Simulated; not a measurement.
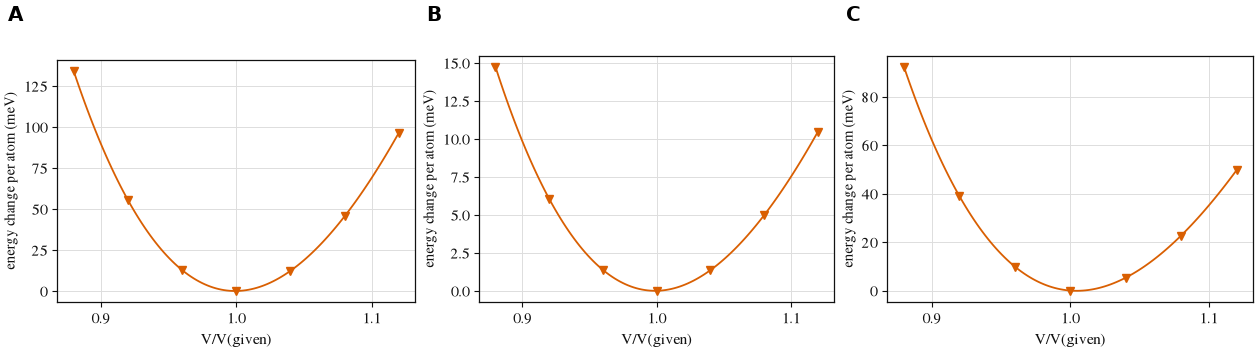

Each panel shows the energy change per atom against V/V(given) for one of these solids: Hf, P6_3/mmc (No. 194), 20.8 Å³/atom; Pb, P6_3/mmc (No. 194), 28.9 Å³/atom; Rb, P6/mmm (No. 191), 78.3 Å³/atom.

Method: plane-wave DFT, scalar-relativistic PAW made under PBE with cores redone for the functional, no dispersion; the given relaxed cell is scaled uniformly, energy at zero smearing counts from the unscaled cell, pressure at the given Fermi-Dirac smearing is positive in compression. Level: LDA, no spin polarisation.

Match the panels to the solids.

A is Hf (energy change per atom from 0 meV to 134 meV, V0 20.82 Å³/atom, B0 121 GPa); B is Rb (energy change per atom from 0.00 meV to 14.74 meV, V0 78.19 Å³/atom, B0 3.5 GPa); C is Pb (energy change per atom from 0.00 meV to 92.33 meV, V0 29 Å³/atom, B0 51.4 GPa).

Run times: 21 timed runs behind this (inputs of 2 to 3 atoms) took 1.7 to 8.4 s of wall time each (median 3 s), on 2 to 4 threads (processor not recorded). The program was a development build.
